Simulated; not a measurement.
System: PtS₂.

How it was computed, with an electronic-structure code: relaxed lattice of one prototype by several density functionals, zero stress, symmetry kept, spin-unpolarised plane waves.

- prototype: CdCl2 (3R octahedral) bulk
- atoms in cell: 3
- periodic directions: 3

Describe the result: the volume per atom by functional. The cases: PBE-D4; PBE-D3(BJ); r2SCAN+rVV10.

PBE-D3(BJ) gives 19.347 Å³, PBE-D4 19.432 Å³ and r2SCAN+rVV10 19.855 Å³.

```tsv
functional	volume per atom (Å³)	lattice constant a (Å)	lattice constant c (Å)
PBE-D4	19.432	3.545	16.072
PBE-D3(BJ)	19.347	3.543	16.014
r2SCAN+rVV10	19.855	3.529	16.569
```

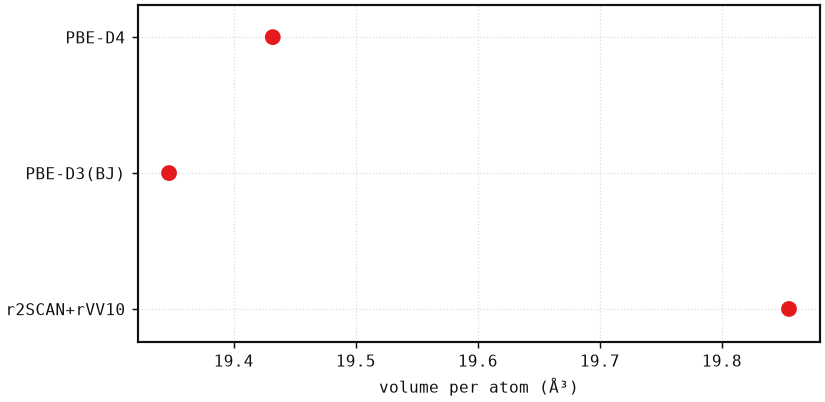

Run times: 3 timed runs behind this (inputs of 3 atoms) needed 8.3 to 42 s of wall time each, on 2 threads of Arm Neoverse V1. The hosts were shared, and the program was a development build.
